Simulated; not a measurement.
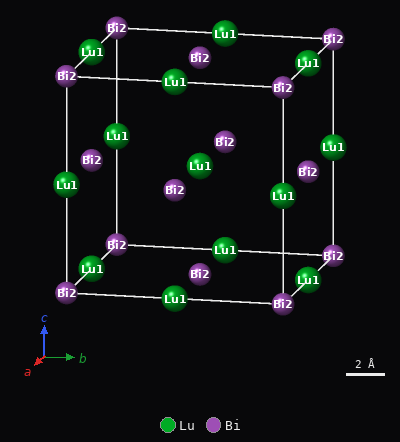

Figure 1. The structure (ball-and-stick view of the cell 4 times as large as that of the calculation, set on its symmetry axes, seen slightly off an axis; atoms are numbered from 1 in the order of the input).

## Mending a single-point calculation on LuBi

System: LuBi (Fm-3m, 2 atoms in the cell).
Method of the first run: DFT, PBE, plane waves, PAW, no spin polarisation.

The structure was built on a prototype by a generator; it need not be a known phase. Some settings of this run were made unusual or wrong on purpose. Text and figures count atoms from 1; the logs count them from 0 in places.

The input, the first run:
```yaml
crystal:
  lattice:
    - [0.0, 5.88676605, 5.88676605]
    - [5.88676605, 0.0, 5.88676605]
    - [5.88676605, 5.88676605, 0.0]
  atoms:
    - { symbol: Lu, position: [0.5, 0.5, 0.5] }
    - { symbol: Bi, position: [0.0, 0.0, 0.0] }
basis:
  ecutwfc: 420
  ecutrho_ratio: 4
kpoints:
  mp_grid: { grid: [10, 10, 10] }
hamiltonian:
  xc: pbe
scf:
  occupations: { method: gaussian, width: 0.05 }
  max_iter: 60
output:
  forces: true
  stress: true
```

Command:
```bash
dft run input.yaml --threads 2 --pin off --max-ram 2662MiB --backend cpu --events-out ev --progress --plain --runs-dir out
```

Hardware: 2 threads of Arm Neoverse V2, 24 GiB of memory available, shared host.

Output, shortened to warnings, some set-up lines, iterations and results (the first run):
```
Basis set: ecut = 420 eV, 7943 PW (Γ), exchange–correlation on 120×120×120 points (8 copies of the dense FFT grid, shifted against one another)
Symmetry: 48 space group operations
k-points: 47 of 1000
Initial density: superposition of atomic densities (neutral atoms: chi_scale 0, normalization atom), corrected by the library's trained network
[...]
SCF iter   1: F=—  HF=-27123.910270 eV  |F-HF|=—  |Δ(HF+E_count)|=         —  Δρ=1.72e-2  dr2=1.01e1  ethr=1.77e-3  ⟨swp⟩=6.2  Hψ=4682  notcnv=0
SCF iter   2: F=—  HF=-27122.269864 eV  |F-HF|=—  |Δ(HF+E_count)|=    1.64e0  Δρ=9.66e-3  dr2=1.30e0  ethr=1.77e-3  ⟨swp⟩=5.0  Hψ=3314  notcnv=0  defer=2
SCF iter   3: F=—  HF=-27122.393469 eV  |F-HF|=—  |Δ(HF+E_count)|=   1.24e-1  Δρ=7.04e-3  dr2=1.02e0  ethr=1.77e-3  ⟨swp⟩=3.6  Hψ=3047  notcnv=0
SCF iter   4: F=—  HF=-27122.271291 eV  |F-HF|=—  |Δ(HF+E_count)|=   1.22e-1  Δρ=5.12e-3  dr2=6.66e-1  ethr=1.77e-3  ⟨swp⟩=2.0  Hψ=2216  notcnv=0
SCF iter   5: F=—  HF=-27122.187278 eV  |F-HF|=—  |Δ(HF+E_count)|=   8.40e-2  Δρ=1.72e-3  dr2=8.56e-2  ethr=1.67e-3  ⟨swp⟩=2.0  Hψ=1731  notcnv=0
[... 6 lines ...]
SCF iter  12: F=—  HF=-27122.186469 eV  |F-HF|=—  |Δ(HF+E_count)|=   1.23e-4  Δρ=6.39e-6  dr2=4.17e-7  ethr=1.79e-7  ⟨swp⟩=2.0  Hψ=1306  notcnv=0
SCF iter  13: F=—  HF=-27122.186469 eV  |F-HF|=—  |Δ(HF+E_count)|=   3.83e-7  Δρ=1.26e-5  dr2=3.73e-6  ethr=1.02e-9  ⟨swp⟩=5.7  Hψ=4319  notcnv=0
SCF iter  14: F=—  HF=-27122.186469 eV  |F-HF|=—  |Δ(HF+E_count)|=   2.87e-8  Δρ=1.14e-5  dr2=2.77e-6  ethr=1.04e-9  ⟨swp⟩=2.8  Hψ=2038  notcnv=0
SCF iter  15: F=-27122.186469 eV  HF=-27122.186469 eV  |F-HF|=6.65e-9  |Δ(HF+E_count)|=   2.28e-7  Δρ=6.34e-7  dr2=8.70e-9  ethr=1.02e-9  ⟨swp⟩=3.1  Hψ=4190  notcnv=0
SCF 1 converged in 15 iterations: F = -27122.186469 eV  dr2 = 8.70e-9
SCF converged after 15 iterations
Free energy (F): -27122.186469 eV
Harris-Foulkes:  -27122.186469 eV  (|F-HF|=6.65e-9)
Internal energy: -27122.142339 eV  (E = F + TS)
E sigma→0 (E₀):  -27122.164404 eV
Entropy (-TS):   -0.044130 eV (-22.065 meV/atom)
Fermi energy:    -1.146989 eV
--- Per-component energies (eV) ---
  E_band       = -707.995212
  E_kinetic    = 701.752198
  E_local      = -13141.411698  (includes V_loc(G=0)·N_el)
  E_nonlocal   = 1140.596456
  E_hartree    = 5455.739174
  E_xc         = -357.421748
  E_vxc        = -386.202105  (∫ρ·V_xc dr)
  E_paw        = -18038.397619  (= ΣΔE_a)
  E_vpaw       = 65.786177  (= ΣTr[D̂ρ^β])
  E_aug_tail   = -0.000398  (compensation charges beyond the density's cutoff)
  E_ewald      = -2882.998704
  E_smearing   = -0.044130  (= −TS)
  E_closure    = -0.000000  (closes the sum)
  Σ components = -27122.186469   (vs F -27122.186469, Δ=0.00e0)
--- Forces (eV/Å), atoms counted from 1 ---
  atom   1  Lu     0.00000000    -0.00000000     0.00000000
  atom   2  Bi    -0.00000000     0.00000000     0.00000000
  max |Σ_I F_I| component: 2.85e-28 eV/Å
--- Stress (GPa, compression-positive) ---
       -0.659965       0.000000       0.000000
        0.000000      -0.659965      -0.000000
        0.000000       0.000000      -0.659965
  P = ⅓ Tr σ = -0.6600 GPa (-6.600 kbar)
```

Q: Diagnose this run and give a change of the input that cures it.

A: The input was spoiled on purpose: a lattice typed in bohr (`crystal.lattice`). Numbers in bohr are read as ångström, so the cell is 1.89 times too large and the atoms hardly bond. The program still converged, but the numbers can't be taken as results for the intended system.

A run of the same system that converges differs from this input as follows (lines with − go, lines with + come):
```diff
-    - [0.0, 5.88676605, 5.88676605]
-    - [5.88676605, 0.0, 5.88676605]
-    - [5.88676605, 5.88676605, 0.0]
+    - [0.0, 3.111, 3.111]
+    - [3.111, 0.0, 3.111]
+    - [3.111, 3.111, 0.0]
-  max_iter: 60
+  eigenvalues: true
```

Output, shortened to warnings, some set-up lines, iterations and results (the second run):
```
Basis set: ecut = 420 eV, 1243 PW (Γ), exchange–correlation on 60×60×60 points (8 copies of the dense FFT grid, shifted against one another)
Symmetry: 48 space group operations
k-points: 47 of 1000
Initial density: superposition of atomic densities (neutral atoms: chi_scale 0, normalization atom), corrected by the library's trained network
[...]
SCF iter   1: F=—  HF=-27130.407042 eV  |F-HF|=—  |Δ(HF+E_count)|=         —  Δρ=1.44e-3  dr2=1.57e-3  ethr=1.77e-3  ⟨swp⟩=5.1  Hψ=5393  notcnv=0
SCF iter   2: F=—  HF=-27130.403963 eV  |F-HF|=—  |Δ(HF+E_count)|=   3.08e-3  Δρ=5.86e-4  dr2=1.89e-4  ethr=3.93e-6  ⟨swp⟩=3.1  Hψ=3209  notcnv=0
SCF iter   3: F=—  HF=-27130.404071 eV  |F-HF|=—  |Δ(HF+E_count)|=   1.08e-4  Δρ=4.03e-4  dr2=7.01e-5  ethr=4.72e-7  ⟨swp⟩=2.9  Hψ=2482  notcnv=0
SCF iter   4: F=—  HF=-27130.404011 eV  |F-HF|=—  |Δ(HF+E_count)|=   5.93e-5  Δρ=1.20e-4  dr2=5.22e-6  ethr=1.75e-7  ⟨swp⟩=2.6  Hψ=2287  notcnv=0
SCF iter   5: F=—  HF=-27130.404015 eV  |F-HF|=—  |Δ(HF+E_count)|=   3.63e-6  Δρ=2.99e-5  dr2=3.17e-7  ethr=1.31e-8  ⟨swp⟩=2.2  Hψ=2068  notcnv=0
SCF iter   6: F=—  HF=-27130.404015 eV  |F-HF|=—  |Δ(HF+E_count)|=   2.25e-7  Δρ=7.50e-6  dr2=5.55e-8  ethr=2.50e-10  ⟨swp⟩=9.5  Hψ=7564  notcnv=0
SCF iter   7: F=-27130.404015 eV  HF=-27130.404015 eV  |F-HF|=1.11e-8  |Δ(HF+E_count)|=   5.32e-8  Δρ=1.47e-6  dr2=8.67e-10  ethr=1.39e-10  ⟨swp⟩=6.5  Hψ=5548  notcnv=0
SCF 1 converged in 7 iterations: F = -27130.404015 eV  dr2 = 8.67e-10
SCF converged after 7 iterations
Free energy (F): -27130.404015 eV
Harris-Foulkes:  -27130.404015 eV  (|F-HF|=1.11e-8)
Internal energy: -27130.403164 eV  (E = F + TS)
E sigma→0 (E₀):  -27130.403590 eV
Entropy (-TS):   -0.000851 eV (-0.425 meV/atom)
Fermi energy:    12.706440 eV
--- Per-component energies (eV) ---
  E_band       = -110.261321
  E_kinetic    = 721.791649
  E_local      = -8617.008068  (includes V_loc(G=0)·N_el)
  E_nonlocal   = 1133.631679
  E_hartree    = 3493.163853
  E_xc         = -368.930659
  E_vxc        = -402.212545  (∫ρ·V_xc dr)
  E_paw        = -18037.718885  (= ΣΔE_a)
  E_vpaw       = 67.206027  (= ΣTr[D̂ρ^β])
  E_aug_tail   = -0.000400  (compensation charges beyond the density's cutoff)
  E_ewald      = -5455.332335
  E_smearing   = -0.000851  (= −TS)
  E_closure    = 0.000000  (closes the sum)
  Σ components = -27130.404015   (vs F -27130.404015, Δ=0.00e0)
--- Forces (eV/Å), atoms counted from 1 ---
  atom   1  Lu     0.00000000    -0.00000000    -0.00000000
  atom   2  Bi    -0.00000000    -0.00000000    -0.00000000
  max |Σ_I F_I| component: 1.23e-28 eV/Å
--- Stress (GPa, compression-positive) ---
        0.287405      -0.000000      -0.000000
        0.000000       0.287405       0.000000
       -0.000000       0.000000       0.287405
  P = ⅓ Tr σ = 0.2874 GPa (2.874 kbar)
```

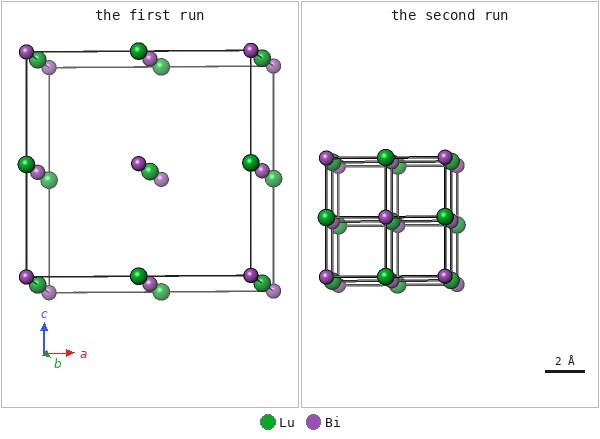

Figure 2. The two input geometries at one scale (ball-and-stick view of the cell 4 times as large as that of the calculation, set on its symmetry axes, seen at an oblique angle). No atom moves by more than 0.005 Å relative to the cell. Cell: a = b = c 11.774 → 6.222 Å (−47.2 %). Volume −85.2 %. Among the contacts that change: Bi–Lu 5.887 → 3.111 Å.

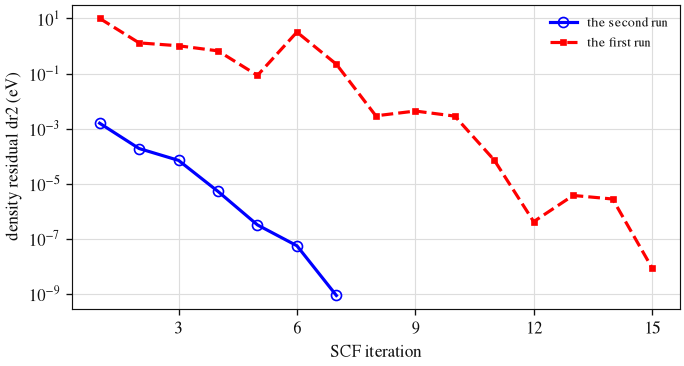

Figure 3. Convergence of the two runs: density residual dr2 against the SCF iteration. The second run takes 7 iterations in all, and the first run takes 15.

The two runs side by side:

| quantity | the first run | the second run |
| --- | --- | --- |
| outcome | converged | converged |
| free energy per atom (eV) | −13561.0932 | −13565.2020 |
| energy per atom, smearing taken to zero (eV) | −13561.0822 | −13565.2018 |
| gap on the mesh (eV) | – | 0.00 |
| pressure (GPa) | −0.66 | 0.29 |
| volume per atom (Å³) | 204.00 | 30.11 |
| largest force (eV/Å) | 0.000 | 0.000 |
| SCF iterations | 15 | 7 |
| irreducible k-points | 47 | 47 |
| plane waves at Γ | 7943 | 1243 |
| wall time (shared host) | 14 s | 2.2 s |

With the same functional and potentials, the second run lies 4108.8 meV per atom lower. The pressure goes from −0.66 to 0.29 GPa. The volume per atom goes from 204.00 to 30.11 Å³. The SCF takes 7 iterations against 15. The plane waves at Γ go from 7943 to 1243. On the same kind of shared host the second run took about 0.16 times as long.

Notes on the second run: Spin–orbit coupling is left out, which matters for Bi.
